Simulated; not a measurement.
ZrS2

Input file:

```
crystal:
  lattice:
    - [0.0, 3.1283643855, 3.1283643855]
    - [3.1283643855, 0.0, 3.1283643855]
    - [3.1283643855, 3.1283643855, 0.0]
  atoms:
    - { symbol: Zr, position: [0.0, 0.0, 0.0] }
    - { symbol: S, position: [0.25, 0.25, 0.25] }
    - { symbol: S, position: [0.75, 0.75, 0.75] }
kpoints:
  mp_grid: { grid: [8, 8, 8] }
  band_path:
    path:
      - [0.0, 0.0, 0.0]
      - [0.5, 0.0, 0.5]
      - [0.625, 0.25, 0.625]
      - [0.375, 0.375, 0.75]
      - [0.5, 0.5, 0.5]
      - [0.5, 0.25, 0.75]
      - [0.525, 0.05, 0.525]
      - [-0.045573, 0.459635, 0.494792]
    npoints: 1
hamiltonian:
  xc: pbe
scf:
  occupations: { method: fermi_dirac, width: 0.02 }
  n_extra_bands: 4
output:
  forces: true
  stress: true
  eigenvalues: true
  write_density: true
  write_potential: true
  elf: true
  volumetric_format: npy
```

Launched as:

```sh
dft run input.yaml --threads 2 --pin off --max-ram 2211MiB --backend cpu --events-out ev --progress --plain --runs-dir out
```

Below, planes, directions and counts refer to the conventional cell (a = 6.26 Å, b = 6.26 Å, c = 6.26 Å, α = 90.00°, β = 90.00°, γ = 90.00°).

Space group Fm-3m; started from the fluorite prototype, which need not be the ambient phase.

The calculation used DFT, PBE, plane waves, PAW.

Question: What will maps of the valence pseudo-density and electron localisation function show?

Answer: Zr–S (2.71 Å): ρ is about 0.35 e/Å³ halfway; the ELF peaks at about 0.90 in the valence shell of S, 0.8 Å from its nucleus, and is about 0.45 at the midpoint.

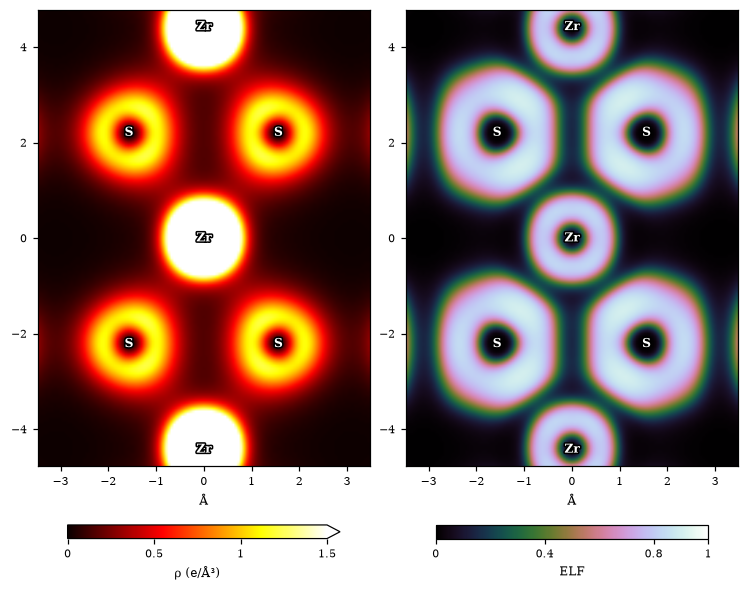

Computed valence pseudo-density and electron localisation function on the (011) plane of the conventional cell, in this order. 

The density is the valence pseudo-density of a PAW calculation; it isn't the true density close to the nuclei.

The PBE single point behind this (3 atoms in its input) took 2.9 s on 2 threads of Arm Neoverse N1, with a peak memory of 0.33 GiB. The host was shared, and the program was a development build.
